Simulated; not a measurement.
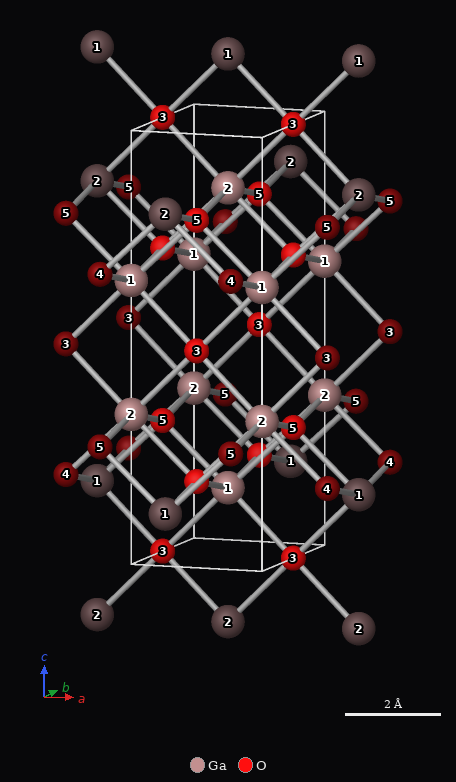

**Figure 1.** The structure as given in the input (ball-and-stick view of the cell 2 times as large as that of the calculation, set on its symmetry axes, seen slightly off an axis; neighbours outside the cell are drawn fainter; atoms are numbered from 1 in the order of the input).

## Geometry relaxation, with input and output: Ga2O3 (part 1 of 2)

System: Ga2O3 (Immm, 5 atoms in the cell).
Method: DFT PBE, scalar-relativistic, plane waves, PAW, no spin polarisation.

The structure was made by a generator, so it may or may not be a known phase. Figures and captions count atoms from 1; the log counts them from 0 in places.

### Log
```
Engine: dft, aarch64-unknown-linux-gnu
Pseudopotentials: kind: paw
Pseudopotential: Ga, paw, valence charge 13, recommended cutoff 420 eV (normal), Ga.paw
Pseudopotential: O, paw, valence charge 6, recommended cutoff 420 eV (normal), O.paw
Functional definition: PBE
  parameter kappa = 0.804
  parameter beta = 0.06672455060314922
  exchange = pbe_x(kappa = kappa, mu = beta*pi^2/3)
  correlation = pbe_c(beta = beta)
Crystal: 5 atoms, lattice volume = 53.549 Å³
Basis set: ecut = 420 eV, 1049 PW (Γ), exchange–correlation on 72×72×72 points (8 copies of the dense FFT grid, shifted against one another)
Bands: 27, of which v1, the nominal top of the filled ones, is band 22 counted from 1 (21 counted from 0)
Symmetry: 8 space group operations
Space group: Immm (ITA 71), of the structure as read, at distance tolerance 3.8e-5 Å
k-points: 280 of 1728
Non-local potential: Ga, projectors of the file, l = 0: 2, l = 1: 2, l = 2: 3, l = 3: 1
Non-local potential: O, projectors of the file, l = 0: 2, l = 1: 2, l = 2: 1
PAW form: soft (Blöchl's): semilocal exchange-correlation on the pseudo side does not see the compensation charge
PAW one-centre angular grid: Ga, 590 points (default); XC on 64 Gauss nodes
PAW one-centre angular grid: O, 110 points (default); XC on 64 Gauss nodes
Initial density: superposition of atomic densities (neutral atoms: chi_scale 0, normalization atom), corrected by the library's trained network
Initial wavefunctions: pseudopotential atomic-orbital guess
Functional: x = pbe(κ = 0.804, μ = 0.2195149727645171), c = pbe(β = 0.06672455060314922)
SCF iter   1: F=—  HF=-9269.438232 eV  |F-HF|=—  |Δ(HF+E_count)|=         —  Δρ=2.16e-3  dr2=1.03e-3  ethr=1.77e-3  ⟨swp⟩=6.1  Hψ=30838  notcnv=0
preconditioner: auto → none  [insulator: Δε(μ)=2.093 eV  Ē_g=17.769 eV  σ=0.020 eV  W_gap=1.00  n_scr=14 (ndim 8)  ℏωp=33.7 eV  f_vac=0.091  D(μ)=0.00/eV (n_scr^D=0)  ε∞_Penn≈4.6]
SCF iter   2: F=—  HF=-9269.437772 eV  |F-HF|=—  |Δ(HF+E_count)|=   4.60e-4  Δρ=1.05e-3  dr2=2.76e-4  ethr=2.34e-6  ⟨swp⟩=2.1  Hψ=17033  notcnv=0  defer=257
SCF iter   3: F=—  HF=-9269.437894 eV  |F-HF|=—  |Δ(HF+E_count)|=   1.22e-4  Δρ=7.46e-4  dr2=2.09e-4  ethr=6.28e-7  ⟨swp⟩=2.0  Hψ=13710  notcnv=0  defer=257
SCF iter   4: F=—  HF=-9269.437887 eV  |F-HF|=—  |Δ(HF+E_count)|=   6.76e-6  Δρ=1.31e-4  dr2=2.57e-6  ethr=4.74e-7  ⟨swp⟩=2.0  Hψ=9526  notcnv=0  defer=257
SCF iter   5: F=—  HF=-9269.437895 eV  |F-HF|=—  |Δ(HF+E_count)|=   8.19e-6  Δρ=4.45e-5  dr2=4.40e-7  ethr=5.84e-9  ⟨swp⟩=2.0  Hψ=13354  notcnv=0  defer=257
SCF iter   6: F=-9269.437896 eV  HF=-9269.437896 eV  |F-HF|=6.94e-8  |Δ(HF+E_count)|=   5.31e-7  Δρ=1.51e-5  dr2=4.42e-8  ethr=2.27e-10  ⟨swp⟩=12.1  Hψ=56419  notcnv=0
SCF 1 converged in 6 iterations: F = -9269.437896 eV  dr2 = 4.42e-8
  greatest PAW one-centre occupation: 0.998 electrons in one spin orbital (limit 2), on the Ga atom at site 1 (counted from 0), in its partial waves of l = 2
relax step   1: F+E_penalty+E_count = -9269.43789584 eV  Δ(F+E_penalty+E_count) = +0.000e0 eV  max|allowed force component| = 1.609e-2 eV/Å  Δτ_max = 0.0000 Å  P = +0.088 GPa  Ω = 53.549 Å³  (6 SCF iters, dr2 threshold 1.00e-7 eV, accepted)
Crystal: 5 atoms, lattice volume = 53.571 Å³
Initial density: handed on by an earlier stage of this run
Initial wavefunctions: those handed on with the density
iter 1 solved again at ethr=3.06e-8 eV; its pass at ethr=3.10e-3 eV (dr2=1.35e-5 eV) is discarded
SCF iter   1: F=—  HF=-9269.437837 eV  |F-HF|=—  |Δ(HF+E_count)|=         —  Δρ=2.71e-4  dr2=1.33e-5  ethr=3.06e-8  ⟨swp⟩=2.4  Hψ=35718  notcnv=0
preconditioner: auto → none  [insulator: Δε(μ)=2.088 eV  Ē_g=17.768 eV  σ=0.020 eV  W_gap=1.00  n_scr=14 (ndim 8)  ℏωp=33.7 eV  f_vac=0.090  D(μ)=0.00/eV (n_scr^D=0)  ε∞_Penn≈4.6]
SCF iter   2: F=—  HF=-9269.437835 eV  |F-HF|=—  |Δ(HF+E_count)|=   2.42e-6  Δρ=1.15e-4  dr2=2.47e-6  ethr=3.03e-8  ⟨swp⟩=2.0  Hψ=12499  notcnv=0
SCF iter   3: F=—  HF=-9269.437835 eV  |F-HF|=—  |Δ(HF+E_count)|=   1.10e-7  Δρ=6.51e-5  dr2=1.79e-6  ethr=5.61e-9  ⟨swp⟩=2.0  Hψ=13285  notcnv=0
SCF iter   4: F=-9269.437835 eV  HF=-9269.437835 eV  |F-HF|=7.71e-9  |Δ(HF+E_count)|=   3.13e-7  Δρ=1.77e-5  dr2=7.95e-8  ethr=4.40e-10  ⟨swp⟩=7.2  Hψ=53122  notcnv=0
SCF 2 converged in 4 iterations: F = -9269.437835 eV  dr2 = 7.95e-8
relax step   2: F+E_penalty+E_count = -9269.43783457 eV  Δ(F+E_penalty+E_count) = +6.127e-5 eV  max|allowed force component| = 8.074e-3 eV/Å  Δτ_max = 0.0012 Å  P = +0.031 GPa  Ω = 53.571 Å³  energy of the carried Pulay correction = -1.162e-4 eV  (4 SCF iters, dr2 threshold 1.94e-7 eV, accepted)
Crystal: 5 atoms, lattice volume = 53.584 Å³
iter 1 solved again at ethr=5.87e-9 eV; its pass at ethr=3.10e-3 eV (dr2=2.58e-6 eV) is discarded
SCF iter   1: F=—  HF=-9269.437796 eV  |F-HF|=—  |Δ(HF+E_count)|=         —  Δρ=9.86e-5  dr2=2.45e-6  ethr=5.87e-9  ⟨swp⟩=2.9  Hψ=36529  notcnv=0
preconditioner: auto → none  [insulator: Δε(μ)=2.085 eV  Ē_g=17.766 eV  σ=0.020 eV  W_gap=1.00  n_scr=14 (ndim 8)  ℏωp=33.6 eV  f_vac=0.090  D(μ)=0.00/eV (n_scr^D=0)  ε∞_Penn≈4.6]
SCF iter   2: F=—  HF=-9269.437797 eV  |F-HF|=—  |Δ(HF+E_count)|=   8.86e-7  Δρ=3.83e-5  dr2=2.82e-7  ethr=5.57e-9  ⟨swp⟩=2.0  Hψ=13150  notcnv=0
SCF iter   3: F=—  HF=-9269.437797 eV  |F-HF|=—  |Δ(HF+E_count)|=   7.22e-8  Δρ=1.83e-5  dr2=9.01e-8  ethr=1.30e-10  ⟨swp⟩=9.7  Hψ=53747  notcnv=0
SCF iter   4: F=-9269.437797 eV  HF=-9269.437797 eV  |F-HF|=2.48e-8  |Δ(HF+E_count)|=   2.96e-8  Δρ=8.81e-6  dr2=3.33e-8  ethr=1.30e-10  ⟨swp⟩=9.0  Hψ=49350  notcnv=0
SCF 3 converged in 4 iterations: F = -9269.437797 eV  dr2 = 3.33e-8
relax step   3: F+E_penalty+E_count = -9269.43779667 eV  Δ(F+E_penalty+E_count) = +3.789e-5 eV  max|allowed force component| = 5.928e-3 eV/Å  Δτ_max = 0.0002 Å  P = -0.014 GPa  Ω = 53.584 Å³  energy of the carried Pulay correction = -1.796e-4 eV  (4 SCF iters, dr2 threshold 5.73e-8 eV, accepted)
iter 1 solved again at ethr=1.15e-8 eV; its pass at ethr=3.10e-3 eV (dr2=5.05e-6 eV) is discarded
SCF iter   1: F=—  HF=-9269.437875 eV  |F-HF|=—  |Δ(HF+E_count)|=         —  Δρ=1.62e-4  dr2=5.32e-6  ethr=1.15e-8  ⟨swp⟩=2.1  Hψ=35678  notcnv=0
preconditioner: auto → none  [insulator: Δε(μ)=2.084 eV  Ē_g=17.768 eV  σ=0.020 eV  W_gap=1.00  n_scr=14 (ndim 8)  ℏωp=33.7 eV  f_vac=0.090  D(μ)=0.00/eV (n_scr^D=0)  ε∞_Penn≈4.6]
SCF iter   2: F=—  HF=-9269.437875 eV  |F-HF|=—  |Δ(HF+E_count)|=   1.44e-7  Δρ=6.15e-5  dr2=5.55e-7  ethr=1.15e-8  ⟨swp⟩=2.0  Hψ=11820  notcnv=0
SCF iter   3: F=—  HF=-9269.437875 eV  |F-HF|=—  |Δ(HF+E_count)|=   1.19e-7  Δρ=1.97e-5  dr2=1.36e-7  ethr=1.26e-9  ⟨swp⟩=2.0  Hψ=12799  notcnv=0
SCF iter   4: F=—  HF=-9269.437875 eV  |F-HF|=—  |Δ(HF+E_count)|=   1.87e-8  Δρ=1.25e-5  dr2=6.63e-8  ethr=3.10e-10  ⟨swp⟩=2.0  Hψ=13563  notcnv=0
SCF iter   5: F=-9269.437875 eV  HF=-9269.437875 eV  |F-HF|=6.31e-9  |Δ(HF+E_count)|=   4.65e-9  Δρ=5.48e-6  dr2=1.04e-8  ethr=4.10e-11  ⟨swp⟩=6.3  Hψ=45720  notcnv=0
SCF 4 converged in 5 iterations: F = -9269.437875 eV  dr2 = 1.04e-8
relax step   4: F+E_penalty+E_count = -9269.43787537 eV  Δ(F+E_penalty+E_count) = -7.870e-5 eV  max|allowed force component| = 2.443e-3 eV/Å  Δτ_max = 0.0004 Å  P = +0.005 GPa  Ω = 53.571 Å³  energy of the carried Pulay correction = -1.139e-4 eV  (5 SCF iters, dr2 threshold 1.81e-8 eV, accepted)
Initial wavefunctions: pseudopotential atomic-orbital guess (no wavefunctions were taken with the density)
iter 1 solved again at ethr=6.96e-8 eV; its pass at ethr=3.10e-3 eV (dr2=3.06e-5 eV) is discarded
SCF iter   1: F=—  HF=-9269.437532 eV  |F-HF|=—  |Δ(HF+E_count)|=         —  Δρ=2.20e-4  dr2=5.46e-7  ethr=6.96e-8  ⟨swp⟩=3.9  Hψ=53234  notcnv=0
SCF iter   2: F=—  HF=-9269.437870 eV  |F-HF|=—  |Δ(HF+E_count)|=   3.38e-4  Δρ=1.10e-4  dr2=1.35e-7  ethr=1.24e-9  ⟨swp⟩=2.0  Hψ=10027  notcnv=0
SCF iter   3: F=—  HF=-9269.437980 eV  |F-HF|=—  |Δ(HF+E_count)|=   1.11e-4  Δρ=2.75e-6  dr2=2.97e-9  ethr=3.07e-10  ⟨swp⟩=2.0  Hψ=10392  notcnv=0
SCF iter   4: F=—  HF=-9269.437980 eV  |F-HF|=—  |Δ(HF+E_count)|=   1.39e-8  Δρ=1.33e-6  dr2=8.49e-10  ethr=6.76e-12  ⟨swp⟩=2.0  Hψ=13572  notcnv=0
SCF iter   5: F=-9269.437980 eV  HF=-9269.437980 eV  |F-HF|=1.33e-10  |Δ(HF+E_count)|=  9.28e-11  Δρ=2.53e-7  dr2=1.73e-11  ethr=1.00e-12  ⟨swp⟩=5.3  Hψ=41633  notcnv=0
SCF 5 converged in 5 iterations: F = -9269.437980 eV  dr2 = 1.73e-11
relax step   5: F+E_penalty+E_count = -9269.43798021 eV  Δ(F+E_penalty+E_count) = -1.048e-4 eV  max|allowed force component| = 2.480e-3 eV/Å  Δτ_max = 0.0000 Å  P = +0.008 GPa  Ω = 53.571 Å³  stress off target by 3.01e-2 GPa  SCF on the basis re-selected at this cell (its energy is not comparable with the rows above)  (5 SCF iters)
```

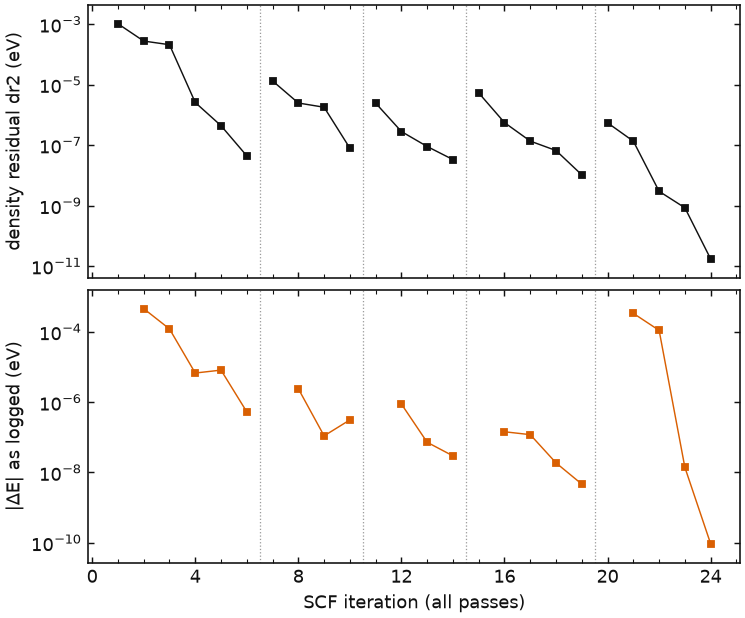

**Figure 2.** Convergence of the self-consistent field: density residual dr2 and size of the energy change against the SCF iteration. The dotted lines part the SCF passes of the relaxation: geometry steps, rejected trials and re-solves on a re-selected basis. The 5 passes take 4 to 6 iterations each, 24 in all.

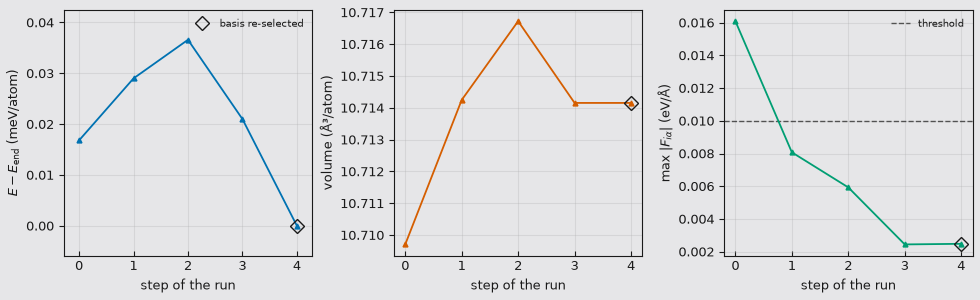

**Figure 3.** Progress of the relaxation, step by step (the first geometry is step 0 here and step 1 in the log). The atoms keep their places relative to the cell (all moves are under 0.005 Å). The space group stays Immm (No. 71). The energy rises by next to nothing (0.0 meV per atom) in 3 geometry steps. Largest force component: 0.016 eV/Å at the start, 0.0025 eV/Å at the end. Pressure: 0.09 GPa at the start and 0.01 GPa at the end. A last SCF at the same geometry on a re-selected plane-wave basis shifts the energy by next to nothing (0.0 meV per atom).

```
basis re-selected at this cell: Δ(F+E_penalty+E_count) = -1.048e-4 eV, ΔP = +0.003 GPa vs the last step (what re-selecting the basis moved, of the pressure what is left beyond the Pulay correction that the steps carried, after the strain that the cell walked since its last selection, with what the two solves' SCF thresholds leave and, on support functions, any second-order correction that the steps lacked; it is no measure of the basis error at this ecutwfc). This SCF's stress stands 3.01e-2 GPa from its target on what of the cell is left free (relax.cell.stress_tol is 5.00e-2 GPa) and its largest allowed force component is 2.48e-3 eV/Å (relax.f_tol is 1.00e-2 eV/Å): within both
SCF converged after 5 iterations
Free energy (F): -9269.437980 eV
Harris-Foulkes:  -9269.437980 eV  (|F-HF|=1.33e-10)
Internal energy: -9269.437980 eV  (E = F + TS)
E sigma→0 (E₀):  -9269.437980 eV
Fermi energy:    8.676201 eV
```

Run time: the PBE cell relaxation behind this (5 atoms in its input) took 1.8 min of wall time on one thread of Arm Neoverse V2, with a peak memory of 0.6 GiB. Launch command: `dft run input.yaml --threads 1 --pin off --max-ram 2560MiB --backend cpu --events-out ev --progress --plain --runs-dir out`. The host was shared, and the program was a development build.
